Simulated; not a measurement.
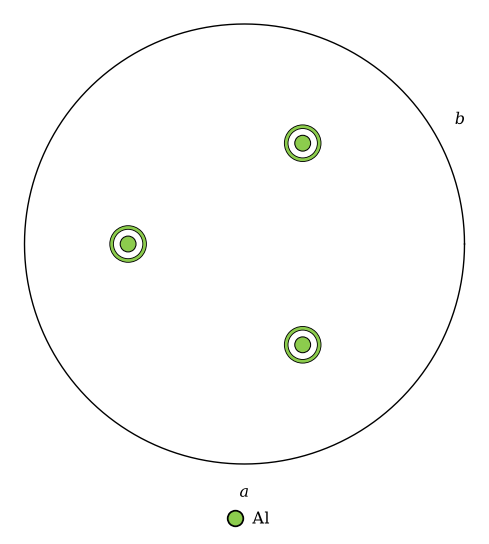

Crystal: AlAs, the input geometry of an electronic-structure calculation (not necessarily at equilibrium); the starting structure was generated, so it need not be a known form of this composition. Directions from one arsenic atom at (1/3, 2/3, 1/4) to its bonded neighbours, in stereographic projection down c (filled: above the plane of the page or in it, open: below). Geometry calculated from the standardised cell; symmetry tolerance 0.002 Å.

Neighbours are counted up to 2.93 Å for Al.

```
CELL_PARAMETERS angstrom
3.75797 0.00000 0.00000
-1.87899 3.25450 0.00000
0.00000 0.00000 5.90689
ATOMIC_POSITIONS crystal
Al 0.00000 0.00000 0.00000
Al 0.00000 0.00000 0.50000
As 0.33333 0.66667 0.25000
As 0.66667 0.33333 0.75000
```

How many neighbours are there, and at what angles?

Answer. 6: 6 Al at 2.62 Å. Angles between bonds: 68° (3×), 91° (6×), 131° (6×).

What is the site's symmetry in the crystal?

Answer. Point group -6m2 (D3h), order 12: one −6 axis, three twofold axes, four mirror planes. In P6_3/mmc (No. 194) this is Wyckoff position 2c.

Time and hardware: the r2SCAN single point behind this (4 atoms in its input) took 1.8 s of wall time on 4 threads of Arm Neoverse V1. Command: `dft run input.yaml --threads 4 --pin off --max-ram 3686MiB --backend cpu --events-out ev --progress --plain --runs-dir out`. The host was shared, and the program was a development build.
